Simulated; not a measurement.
# Run report: Al$_{2}$O$_{3}$, geometry relaxation

Al$_{2}$O$_{3}$ (Immm, 5 atoms in the cell), computed with DFT PBE, scalar-relativistic, plane waves, PAW, no spin polarisation.

The structure was made by a generator, so it may or may not be a known phase.

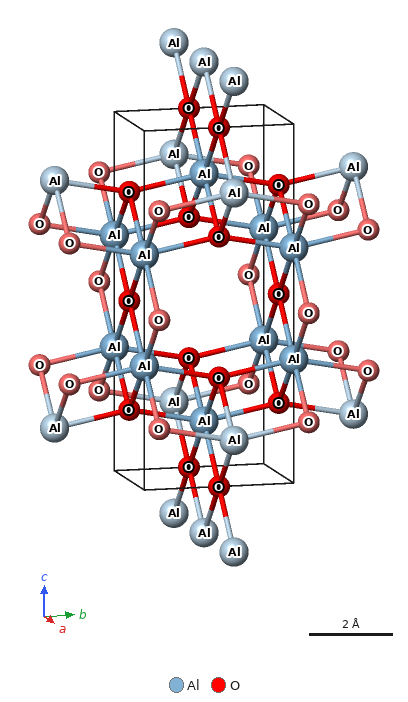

Fig. 1: The input geometry (ball-and-stick view of the cell 2 times as large as that of the calculation, set on its symmetry axes, seen slightly off an axis; neighbours outside the cell are drawn fainter). Near neighbours in the crystal (not all of them lie inside the picture): Al has 6 O at 1.90 to 1.96 Å; O has 4 Al at 1.90 to 1.96 Å.

### Summary

```tsv
quantity	value
outcome	converged
space group (tolerance 0.01 Å)	Immm (71)
electrons treated	24
free energy	−2784.4605 eV
Fermi energy	6.833 eV
gap on the k-point mesh	5.20 eV
pressure	0.00 GPa
final volume	46.04 Å³
largest force (length of the vector) at the end	under 0.001 eV/Å
final cell	a = 4.983 Å, b = 4.983 Å, c = 4.983 Å, α = 147.38°, β = 135.96°, γ = 55.87°
hardware	1 thread of Arm Neoverse V2, 24 GiB of memory available, shared host
wall time	25 s
peak memory	0.38 GiB
```

### The input
```yaml
crystal:
  lattice:
    - [-1.399567, 1.868311, 4.4019491]
    - [1.399567, -1.868311, 4.4019491]
    - [1.399567, 1.868311, -4.4019491]
  atoms:
    - { symbol: Al, position: [0.655475, 0.655475, 0.0] }
    - { symbol: Al, position: [0.344525, 0.344525, 0.0] }
    - { symbol: O, position: [0.5, 0.0, 0.5] }
    - { symbol: O, position: [0.196384, 0.696384, 0.5] }
    - { symbol: O, position: [0.803616, 0.303616, 0.5] }
basis:
  ecutwfc: 420
kpoints:
  mp_grid: { grid: [10, 10, 10] }
hamiltonian:
  xc: pbe
scf:
  occupations: { method: fixed }
output:
  forces: true
  stress: true
  eigenvalues: true
relax:
  adjacent_minimum: "off"
  f_tol: 0.001
  max_steps: 60
  cell: { stress_tol: 0.01 }
```

Launch command:
```bash
dft run input.yaml --threads 1 --pin off --max-ram 3072MiB --backend cpu --events-out ev --progress --plain --runs-dir out
```

### The program's output
```
basis.fft_grid_basis auto: the FFT boxes are laid along the combinations [[1, 0, 1], [0, 1, 1], [0, 0, 1]] of the cell's own vectors, 3.737, 2.799 and 4.983 Å long. The dense box has 25×20×36 points. Along the cell's own vectors, as sized, it would have 36×36×36, 2.59 times as many. Of the 8 symmetry operations that the crystal satisfies within crystal.symmetry.tolerance (time reversal apart; of a slab, those that keep its plane) the dense box along the cell's own vectors carries 8, and the one as laid loses 6 of those. basis.fft_grid_basis: typed keeps the cell's own vectors: state it where this run's energies or levels are differenced outside the engine with another run's, or held beside a run that keeps those vectors.
Engine: dft, aarch64-unknown-linux-gnu
Pseudopotentials: kind: paw
Pseudopotential: Al, paw, valence charge 3, recommended cutoff 420 eV (normal), Al.paw
Pseudopotential: O, paw, valence charge 6, recommended cutoff 420 eV (normal), O.paw
Functional definition: PBE
  parameter kappa = 0.804
  parameter beta = 0.06672455060314922
  exchange = pbe_x(kappa = kappa, mu = beta*pi^2/3)
  correlation = pbe_c(beta = beta)
Crystal: 5 atoms, lattice volume = 46.041 Å³
Basis set: ecut = 420 eV, 905 PW (Γ), FFT grids on a1+a3, a2+a3, a3, exchange–correlation on 50×40×72 points (8 copies of the dense FFT grid, shifted against one another)
Bands: 17, of which v1, the nominal top of the filled ones, is band 12 counted from 1 (11 counted from 0)
Symmetry: 8 space group operations
Space group: Immm (ITA 71), of the structure as read, at distance tolerance 3.6e-5 Å
k-points: 171 of 1000
Non-local potential: Al, projectors of the file, l = 0: 2, l = 1: 2, l = 2: 1
Non-local potential: O, projectors of the file, l = 0: 2, l = 1: 2, l = 2: 1
PAW form: soft (Blöchl's): semilocal exchange-correlation on the pseudo side does not see the compensation charge
PAW one-centre angular grid: Al, 110 points (default); XC on 64 Gauss nodes
PAW one-centre angular grid: O, 110 points (default); XC on 64 Gauss nodes
Initial density: superposition of atomic densities (neutral atoms: chi_scale 0, normalization atom), corrected by the library's trained network
Initial wavefunctions: pseudopotential atomic-orbital guess
Functional: x = pbe(κ = 0.804, μ = 0.2195149727645171), c = pbe(β = 0.06672455060314922)
SCF iter   1: F=—  HF=-2784.459436 eV  |F-HF|=—  |Δ(HF+E_count)|=         —  Δρ=1.85e-3  dr2=1.04e-3  ethr=1.77e-3  ⟨swp⟩=5.0  Hψ=14095  notcnv=0  defer=480
preconditioner: auto → none  [insulator: Δε(μ)=5.180 eV  Ē_g=17.112 eV  n_scr=10 (ndim 8)  ℏωp=26.8 eV  f_vac=0.011  ε∞_Penn≈3.5]
SCF iter   2: F=—  HF=-2784.460328 eV  |F-HF|=—  |Δ(HF+E_count)|=   8.91e-4  Δρ=1.13e-3  dr2=3.56e-4  ethr=4.31e-6  ⟨swp⟩=2.1  Hψ=6656  notcnv=0  defer=513
SCF iter   3: F=—  HF=-2784.460370 eV  |F-HF|=—  |Δ(HF+E_count)|=   4.20e-5  Δρ=5.23e-4  dr2=3.49e-5  ethr=1.48e-6  ⟨swp⟩=2.2  Hψ=4751  notcnv=0  defer=505
SCF iter   4: F=—  HF=-2784.460521 eV  |F-HF|=—  |Δ(HF+E_count)|=   1.51e-4  Δρ=1.64e-4  dr2=3.41e-6  ethr=1.45e-7  ⟨swp⟩=2.0  Hψ=4242  notcnv=0  defer=418
SCF iter   5: F=—  HF=-2784.460534 eV  |F-HF|=—  |Δ(HF+E_count)|=   1.38e-5  Δρ=4.09e-5  dr2=3.35e-7  ethr=1.42e-8  ⟨swp⟩=2.0  Hψ=4763  notcnv=0  defer=507
SCF iter   6: F=-2784.460535 eV  HF=-2784.460535 eV  |F-HF|=4.86e-8  |Δ(HF+E_count)|=   4.77e-7  Δρ=1.29e-5  dr2=2.47e-8  ethr=4.17e-10  ⟨swp⟩=10.6  Hψ=18040  notcnv=0
SCF 1 converged in 6 iterations: F = -2784.460535 eV  dr2 = 2.47e-8
  greatest PAW one-centre occupation: 0.860 electrons in one spin orbital (limit 2), on the O atom at site 4 (counted from 0), in its partial waves of l = 0
relax step   1: F+E_penalty+E_count = -2784.46053480 eV  Δ(F+E_penalty+E_count) = +0.000e0 eV  max|allowed force component| = 6.617e-4 eV/Å  Δτ_max = 0.0000 Å  P = +0.004 GPa  Ω = 46.041 Å³  (6 SCF iters, dr2 threshold 1.00e-7 eV, accepted)
Crystal: 5 atoms, lattice volume = 46.042 Å³
Initial density: handed on by an earlier stage of this run
Initial wavefunctions: those handed on with the density
iter 1 solved again at ethr=1.59e-10 eV; its pass at ethr=3.10e-3 eV (dr2=3.82e-8 eV) is discarded
SCF iter   1: F=—  HF=-2784.460481 eV  |F-HF|=—  |Δ(HF+E_count)|=         —  Δρ=1.55e-5  dr2=4.62e-8  ethr=1.59e-10  ⟨swp⟩=2.4  Hψ=14916  notcnv=0
preconditioner: auto → none  [insulator: Δε(μ)=5.203 eV  Ē_g=17.114 eV  n_scr=10 (ndim 8)  ℏωp=26.8 eV  f_vac=0.013  ε∞_Penn≈3.5]
SCF iter   2: F=—  HF=-2784.460533 eV  |F-HF|=—  |Δ(HF+E_count)|=   5.16e-5  Δρ=9.98e-6  dr2=2.42e-8  ethr=1.59e-10  ⟨swp⟩=2.0  Hψ=4830  notcnv=0
SCF iter   3: F=—  HF=-2784.460533 eV  |F-HF|=—  |Δ(HF+E_count)|=   4.68e-9  Δρ=4.63e-6  dr2=3.44e-9  ethr=1.01e-10  ⟨swp⟩=2.0  Hψ=4265  notcnv=0
SCF iter   4: F=-2784.460533 eV  HF=-2784.460533 eV  |F-HF|=2.61e-10  |Δ(HF+E_count)|=   6.65e-9  Δρ=1.10e-6  dr2=3.26e-10  ethr=2.34e-12  ⟨swp⟩=4.9  Hψ=16112  notcnv=0
SCF 2 converged in 4 iterations: F = -2784.460533 eV  dr2 = 3.26e-10
relax step   2: F+E_penalty+E_count = -2784.46053294 eV  Δ(F+E_penalty+E_count) = +1.862e-6 eV  max|allowed force component| = 7.551e-4 eV/Å  Δτ_max = 0.0000 Å  P = +0.003 GPa  Ω = 46.042 Å³  energy of the carried Pulay correction = -2.008e-6 eV  (4 SCF iters, dr2 threshold 5.62e-10 eV, accepted)
iter 1 solved again at ethr=4.13e-11 eV; its pass at ethr=3.10e-3 eV (dr2=9.92e-9 eV) is discarded
SCF iter   1: F=—  HF=-2784.460479 eV  |F-HF|=—  |Δ(HF+E_count)|=         —  Δρ=6.53e-6  dr2=1.20e-8  ethr=4.13e-11  ⟨swp⟩=2.3  Hψ=14436  notcnv=0
SCF iter   2: F=—  HF=-2784.460531 eV  |F-HF|=—  |Δ(HF+E_count)|=   5.17e-5  Δρ=6.42e-6  dr2=1.47e-8  ethr=4.13e-11  ⟨swp⟩=3.6  Hψ=6319  notcnv=0
SCF iter   3: F=—  HF=-2784.460531 eV  |F-HF|=—  |Δ(HF+E_count)|=   3.62e-9  Δρ=2.45e-6  dr2=2.22e-9  ethr=4.13e-11  ⟨swp⟩=2.2  Hψ=4383  notcnv=0
SCF iter   4: F=—  HF=-2784.460531 eV  |F-HF|=—  |Δ(HF+E_count)|=  1.36e-10  Δρ=1.00e-6  dr2=2.97e-10  ethr=9.24e-12  ⟨swp⟩=2.6  Hψ=4582  notcnv=0
SCF iter   5: F=-2784.460531 eV  HF=-2784.460531 eV  |F-HF|=9.55e-12  |Δ(HF+E_count)|=  2.27e-12  Δρ=2.58e-7  dr2=2.16e-11  ethr=1.08e-12  ⟨swp⟩=5.3  Hψ=13029  notcnv=0
SCF 3 converged in 5 iterations: F = -2784.460531 eV  dr2 = 2.16e-11
relax step   3: F+E_penalty+E_count = -2784.46053079 eV  Δ(F+E_penalty+E_count) = +2.151e-6 eV  max|allowed force component| = 9.639e-5 eV/Å  Δτ_max = 0.0000 Å  P = +0.000 GPa  Ω = 46.042 Å³  energy of the carried Pulay correction = -4.201e-6 eV  (5 SCF iters, dr2 threshold 2.59e-10 eV, accepted)
Initial wavefunctions: pseudopotential atomic-orbital guess (no wavefunctions were taken with the density)
iter 1 solved again at ethr=5.09e-8 eV; its pass at ethr=3.10e-3 eV (dr2=1.22e-5 eV) is discarded
SCF iter   1: F=—  HF=-2784.460481 eV  |F-HF|=—  |Δ(HF+E_count)|=         —  Δρ=6.33e-6  dr2=1.26e-8  ethr=5.09e-8  ⟨swp⟩=3.1  Hψ=22611  notcnv=0  defer=507
preconditioner: auto → none  [insulator: Δε(μ)=5.203 eV  Ē_g=17.115 eV  n_scr=10 (ndim 8)  ℏωp=26.8 eV  f_vac=0.013  ε∞_Penn≈3.5]
SCF iter   2: F=—  HF=-2784.460533 eV  |F-HF|=—  |Δ(HF+E_count)|=   5.20e-5  Δρ=6.60e-6  dr2=1.49e-8  ethr=5.25e-11  ⟨swp⟩=3.1  Hψ=6280  notcnv=0  defer=456
SCF iter   3: F=—  HF=-2784.460533 eV  |F-HF|=—  |Δ(HF+E_count)|=   3.55e-9  Δρ=2.82e-6  dr2=2.71e-9  ethr=5.25e-11  ⟨swp⟩=2.6  Hψ=4614  notcnv=0  defer=457
SCF iter   4: F=—  HF=-2784.460533 eV  |F-HF|=—  |Δ(HF+E_count)|=  2.36e-10  Δρ=1.94e-6  dr2=1.21e-9  ethr=1.13e-11  ⟨swp⟩=1.0  Hψ=2736  notcnv=0  defer=457
SCF iter   5: F=—  HF=-2784.460533 eV  |F-HF|=—  |Δ(HF+E_count)|=  3.73e-11  Δρ=1.15e-6  dr2=4.21e-10  ethr=5.02e-12  ⟨swp⟩=1.0  Hψ=2772  notcnv=0  defer=457
SCF iter   6: F=—  HF=-2784.460533 eV  |F-HF|=—  |Δ(HF+E_count)|=  9.09e-13  Δρ=8.37e-7  dr2=2.15e-10  ethr=1.75e-12  ⟨swp⟩=1.0  Hψ=2736  notcnv=0  defer=457
SCF iter   7: F=—  HF=-2784.460533 eV  |F-HF|=—  |Δ(HF+E_count)|=  1.00e-11  Δρ=3.45e-7  dr2=3.66e-11  ethr=1.00e-12  ⟨swp⟩=2.0  Hψ=4223  notcnv=0  defer=457
SCF iter   8: F=—  HF=-2784.460533 eV  |F-HF|=—  |Δ(HF+E_count)|=  9.09e-13  Δρ=1.50e-7  dr2=7.13e-12  ethr=1.00e-12  ⟨swp⟩=1.0  Hψ=2736  notcnv=0  defer=457
SCF iter   9: F=-2784.460533 eV  HF=-2784.460533 eV  |F-HF|=4.55e-13  |Δ(HF+E_count)|=  4.55e-13  Δρ=5.85e-8  dr2=1.11e-12  ethr=1.00e-12  ⟨swp⟩=9.6  Hψ=18445  notcnv=0
SCF 4 converged in 9 iterations: F = -2784.460533 eV  dr2 = 1.11e-12
relax step   4: F+E_penalty+E_count = -2784.46053266 eV  Δ(F+E_penalty+E_count) = -1.874e-6 eV  max|allowed force component| = 9.681e-5 eV/Å  Δτ_max = 0.0000 Å  P = +0.000 GPa  Ω = 46.042 Å³  stress off target by 3.60e-3 GPa  SCF on the basis re-selected at this cell (its energy is not comparable with the rows above)  (9 SCF iters)
```

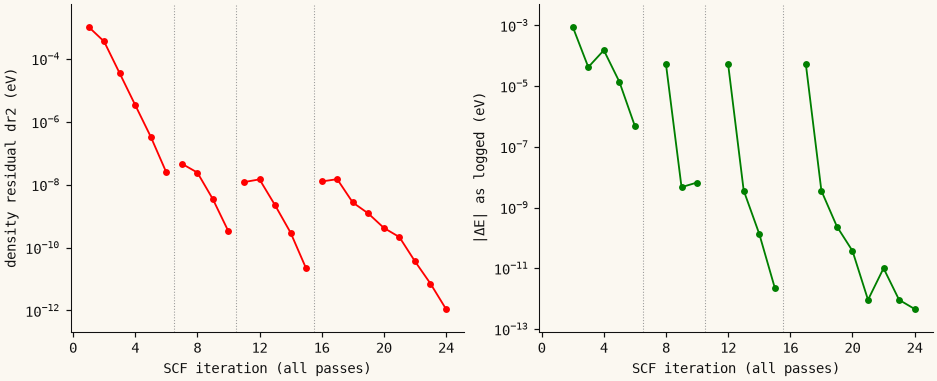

Fig. 2: Convergence of the self-consistent field: density residual dr2 and size of the energy change against the SCF iteration. The dotted lines part the SCF passes of the relaxation: geometry steps, rejected trials and re-solves on a re-selected basis. The passes take 6, 4, 5 and 9 iterations.

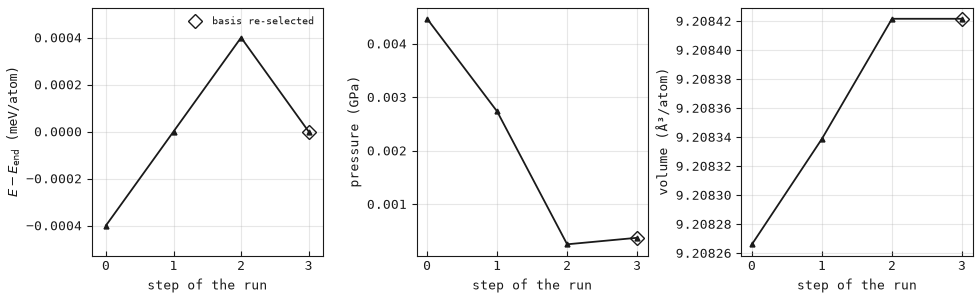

Fig. 3: Progress of the relaxation, step by step (the first geometry is step 0 here and step 1 in the log). The energy rises by next to nothing (0.0 meV per atom) in 2 geometry steps. The largest force component goes from 0.00066 to under 0.0001 eV/Å. The pressure goes from 0.00 to 0.00 GPa. No atom moves by more than 0.005 Å. The cell doesn't change. The space group stays Immm (No. 71). A last SCF at the same geometry on a re-selected plane-wave basis shifts the energy by next to nothing (0.0 meV per atom).

```
basis re-selected at this cell: Δ(F+E_penalty+E_count) = -1.874e-6 eV, ΔP = +0.000 GPa vs the last step (what re-selecting the basis moved, of the pressure what is left beyond the Pulay correction that the steps carried, after the strain that the cell walked since its last selection, with what the two solves' SCF thresholds leave and, on support functions, any second-order correction that the steps lacked; it is no measure of the basis error at this ecutwfc). This SCF's stress stands 3.60e-3 GPa from its target on what of the cell is left free (relax.cell.stress_tol is 1.00e-2 GPa) and its largest allowed force component is 9.68e-5 eV/Å (relax.f_tol is 1.00e-3 eV/Å): within both
SCF converged after 9 iterations
Free energy (F): -2784.460533 eV
Harris-Foulkes:  -2784.460533 eV  (|F-HF|=4.55e-13)
Internal energy: -2784.460533 eV  (E = F + TS)
E sigma→0 (E₀):  -2784.460533 eV
Fermi energy:    6.832679 eV
--- Per-component energies (eV) ---
  E_band       = 7.139294
  E_kinetic    = 589.288962
  E_local      = -1090.015452  (includes V_loc(G=0)·N_el)
  E_nonlocal   = 161.545630
  E_hartree    = 405.073883
  E_xc         = -306.113538
  E_vxc        = -347.624767  (∫ρ·V_xc dr)
  E_paw        = -1410.424299  (= ΣΔE_a)
  E_vpaw       = -116.210404  (= ΣTr[D̂ρ^β])
  E_aug_tail   = 0.007539  (compensation charges beyond the density's cutoff)
  E_ewald      = -1133.823258
  E_smearing   = -0.000000  (= −TS)
  E_closure    = 0.000000  (closes the sum)
  Σ components = -2784.460533   (vs F -2784.460533, Δ=0.00e0)
--- Forces (eV/Å), atoms counted from 1 ---
  atom   1  Al     0.00000000     0.00000000    -0.00007897
  atom   2  Al     0.00000000     0.00000000     0.00007897
  atom   3  O      0.00000000     0.00000000    -0.00000000
  atom   4  O      0.00000000     0.00000000     0.00009681
  atom   5  O      0.00000000     0.00000000    -0.00009681
  max |Σ_I F_I| component: 1.36e-20 eV/Å
--- Stress (GPa, compression-positive) ---
       -0.001182       0.000000       0.000000
        0.000000       0.003598       0.000000
        0.000000       0.000000      -0.001304
  P = ⅓ Tr σ = 0.0004 GPa (0.004 kbar)
--- Band table (eV; the first three rows and the last of 171) ---
  k-point 0: bands = ["-12.4619", "-10.2044", "-9.3364", "0.7277", "1.0283", "4.0590", "4.2419", "4.5580", "4.7127", "6.1897", "6.5476", "6.8327", "12.0354", "17.0974", "17.1199", "19.4729", "19.6115"]
  k-point 1: bands = ["-12.3014", "-10.1616", "-9.4167", "0.4962", "1.5808", "3.4814", "4.1705", "4.3632", "4.9862", "5.9878", "6.1310", "6.6538", "12.7186", "17.4011", "17.6127", "19.3198", "19.3467"]
  k-point 2: bands = ["-11.8503", "-10.0474", "-9.6172", "0.5981", "1.9723", "2.9198", "3.1328", "4.3391", "4.6908", "5.5109", "5.9910", "6.5606", "14.0136", "17.7482", "17.8538", "19.3335", "19.6330"]
  k-point 170: bands = ["-12.0396", "-10.8480", "-9.3464", "0.7795", "2.7175", "3.2448", "4.1569", "4.7805", "5.1966", "5.5485", "5.6232", "6.7988", "13.9073", "15.7603", "16.3015", "17.5217", "18.9279"]
--- Relaxed structure (3 steps of the walk, 3 accepted, 1 SCFs on fresh bases) ---
  F+E_penalty+E_count = -2784.46053266 eV   max|allowed force component| = 9.681e-5 eV/Å   (the final SCF, on the basis selected at the relaxed cell)
  cell:  # Å, volume = 46.0421 Å³
    - [-1.3995194410140903, 1.8683538037221816, 4.402072548620392]
    - [1.3995194410140903, -1.8683538037221816, 4.402072548620392]
    - [1.3995194410140903, 1.8683538037221816, -4.402072548620392]
  atoms:
    - { symbol: Al, position: [0.6554729649659764, 0.6554729649659764, 1.0347883688237503e-21] }
    - { symbol: Al, position: [0.34452703503402377, 0.34452703503402377, 1.8398991192468566e-24] }
    - { symbol: O, position: [0.5, -3.8484449865765315e-23, 0.5] }
    - { symbol: O, position: [0.19638308273306923, 0.6963830827330694, 0.5000000000000001] }
    - { symbol: O, position: [0.8036169172669307, 0.3036169172669308, 0.5] }
```

### Trajectory as extended XYZ (Å, eV, eV/Å), 4 frames, from step=1 to step=4
```
5
Lattice="-1.3996 1.8683 4.4019 1.3996 -1.8683 4.4019 1.3996 1.8683 -4.4019" Properties=species:S:1:pos:R:3:forces:R:3 step=1 energy=-2784.46054 pressure_GPa=0.00
Al    0.0000    0.0000    5.7707    0.0000   0.0000  -0.0007
Al    0.0000    0.0000    3.0332    0.0000   0.0000   0.0007
O     0.0000    1.8683    0.0000    0.0000   0.0000   0.0000
O     1.3996    0.0000    1.7289    0.0000   0.0000  -0.0003
O     0.0000    1.8683    2.6730    0.0000   0.0000   0.0003
5
Lattice="-1.3995 1.8683 4.4021 1.3995 -1.8683 4.4021 1.3995 1.8683 -4.4021" Properties=species:S:1:pos:R:3:forces:R:3 step=2 energy=-2784.46053 pressure_GPa=0.00
Al    0.0000    0.0000    5.7709    0.0000   0.0000  -0.0008
Al    0.0000    0.0000    3.0333    0.0000   0.0000   0.0008
O     0.0000    1.8683    0.0000    0.0000   0.0000   0.0000
O     1.3995    0.0000    1.7290    0.0000   0.0000   0.0001
O     0.0000    1.8683    2.6731    0.0000   0.0000  -0.0001
5
Lattice="-1.3995 1.8684 4.4021 1.3995 -1.8684 4.4021 1.3995 1.8684 -4.4021" Properties=species:S:1:pos:R:3:forces:R:3 step=3 energy=-2784.46053 pressure_GPa=0.00
Al    0.0000    0.0000    5.7709    0.0000   0.0000  -0.0001
Al    0.0000    0.0000    3.0333    0.0000   0.0000   0.0001
O     0.0000    1.8684    0.0000    0.0000   0.0000   0.0000
O     1.3995    0.0000    1.7290    0.0000   0.0000   0.0001
O     0.0000    1.8684    2.6731    0.0000   0.0000  -0.0001
5
Lattice="-1.3995 1.8684 4.4021 1.3995 -1.8684 4.4021 1.3995 1.8684 -4.4021" Properties=species:S:1:pos:R:3:forces:R:3 step=4 energy=-2784.46053 pressure_GPa=0.00
Al    0.0000    0.0000    5.7709    0.0000   0.0000  -0.0001
Al    0.0000    0.0000    3.0333    0.0000   0.0000   0.0001
O     0.0000    1.8684    0.0000    0.0000   0.0000   0.0000
O     1.3995    0.0000    1.7290    0.0000   0.0000   0.0001
O     0.0000    1.8684    2.6731    0.0000   0.0000  -0.0001
```

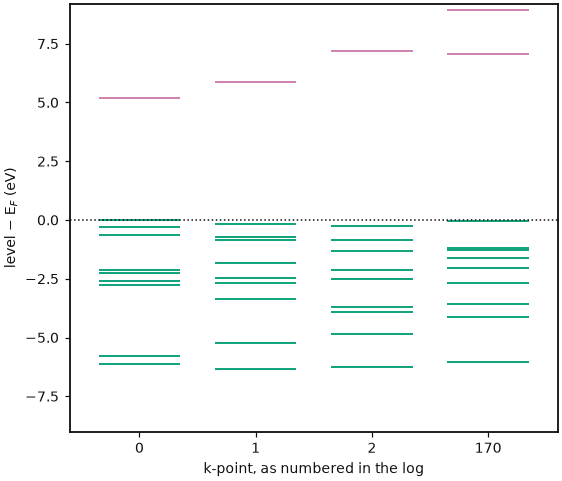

Fig. 4: Kohn–Sham levels near the Fermi level (dotted) at the few k-points that the log prints; levels within 0.02 eV of each other stand side by side. Among these points the highest filled and lowest empty levels are 5.20 eV apart, which is the gap on the mesh.
